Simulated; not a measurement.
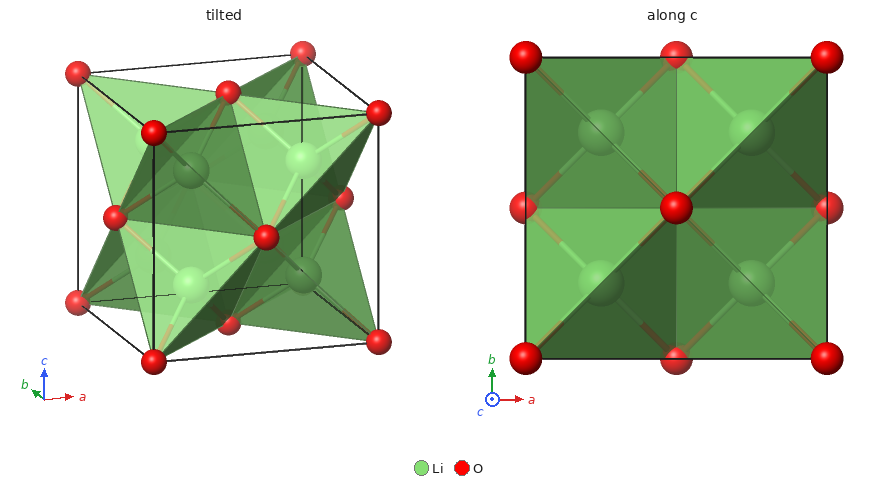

Polyhedral model, viewed slightly off an axis and along the c axis. One conventional unit cell is framed, with atoms on its boundary repeated.

Li2O, antifluorite, space group Fm-3m (No. 225), a = 4.626 Å, b = 4.626 Å, c = 4.626 Å, α = 90.00°, β = 90.00°, γ = 90.00°. The cell started as a structure type filled with these elements by a generator (whether the compound takes this form wasn't checked). Earlier steps of the study may have refined or changed the cell and positions. An electronic-structure calculation with the program was run on it.

This one geometry was computed with an electronic-structure code (DFT, plane waves, PAW) at three levels of theory: HSE06, r2SCAN and PBE.

Which level gives the highest pressure at this volume, and what does that say about its equilibrium volume?

Answer. Highest: PBE (0.0 GPa), which points to the largest equilibrium volume. Lowest, with the smallest volume: HSE06 (-3.2 GPa) and r2SCAN (-2.8 GPa). Levels within 0.5 GPa of each other can't be told apart.

How does the band gap change with the level of theory?

Answer. PBE: a gap of 4.98 eV, indirect; r2SCAN: a gap of 5.69 eV, indirect; HSE06: a gap of 6.57 eV, indirect.

Collect the results in a table.

Answer.
| level | cutoff (eV) | k-mesh of the run's cell | gap (eV) | pressure (GPa) |
| --- | --- | --- | --- | --- |
| HSE06 | 420 | 6×6×6 | 6.57 | -3.2 |
| r2SCAN | 500 | 8×8×8 | 5.69 | -2.8 |
| PBE | 420 | 8×8×8 | 4.98 | 0.0 |

Gaps are taken on the k-mesh or band path of each run.

Wall times with 3 atoms in the input: PBE single point, 15 s; r2SCAN single point, 16 s; HSE06 single point, 87 s. They ran on one thread of Arm Neoverse V2. Launch command: `dft run input.yaml --threads 1 --pin off --max-ram 2048MiB --backend cpu --events-out ev --progress --plain --runs-dir out`. Each time covers all that its run computed. The hosts were shared, so the times are rough. The program was a development build.
